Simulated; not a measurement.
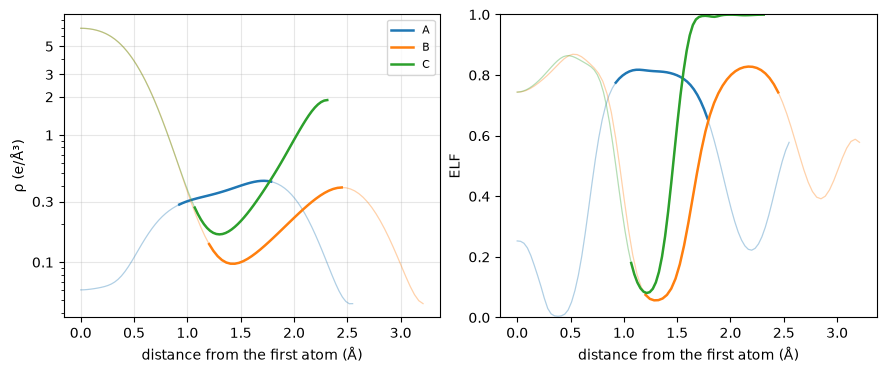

The picture shows: CaAlSiH. Valence charge density (pseudo) and electron localisation function along straight lines between neighbouring atoms. Thin, pale parts lie inside the atomic spheres.

Space group P4/nmm; started from the LaNiPO_129 prototype, which need not be the ambient phase.

Level of theory: DFT PBE, scalar-relativistic, plane waves, PAW.

Core electrons are frozen (PAW), and the valence fields are smoothed inside the atomic spheres.

```
Ca Al Si H
1.0
     4.02511    0.00000    0.00000
     0.00000    4.02511    0.00000
     0.00000    0.00000    8.37531
Ca Al Si H
2 2 2 2
Direct
  0.50000 0.00000 0.13582
  0.00000 0.50000 0.86418
  0.00000 0.00000 0.50000
  0.50000 0.50000 0.50000
  0.50000 0.00000 0.68692
  0.00000 0.50000 0.31308
  0.00000 0.00000 0.00000
  0.50000 0.50000 0.00000
```

Which curve belongs to which contact (Al–Si, Ca–H and Ca–Si)? The first atom named is at distance zero.

Answer. Curve A: Al–Si (2.55 Å): ρ is about 0.35 e/Å³ halfway; the ELF peaks at about 0.80 between the atoms. Curve B: Ca–Si (3.21 Å): ρ is about 0.11 e/Å³ halfway, with its minimum of 0.1 e/Å³ about 1.4 Å from Ca; the ELF peaks at about 0.85 in the valence shell of Si, 1.0 Å from its nucleus, and drops to about 0.05 between the two atoms. Curve C: Ca–H (2.31 Å): ρ at the midpoint is about 0.2 e/Å³; the ELF climbs to about 1 towards the hydrogen.

The PBE cell relaxation behind this (8 atoms in its input) took 99 s on one thread of Arm Neoverse V2, with a peak memory of 0.54 GiB. Launch command: `dft run input.yaml --threads 1 --pin off --max-ram 2560MiB --backend cpu --events-out ev --progress --plain --runs-dir out`. The host was shared, so the time is rough. The program was a development build.
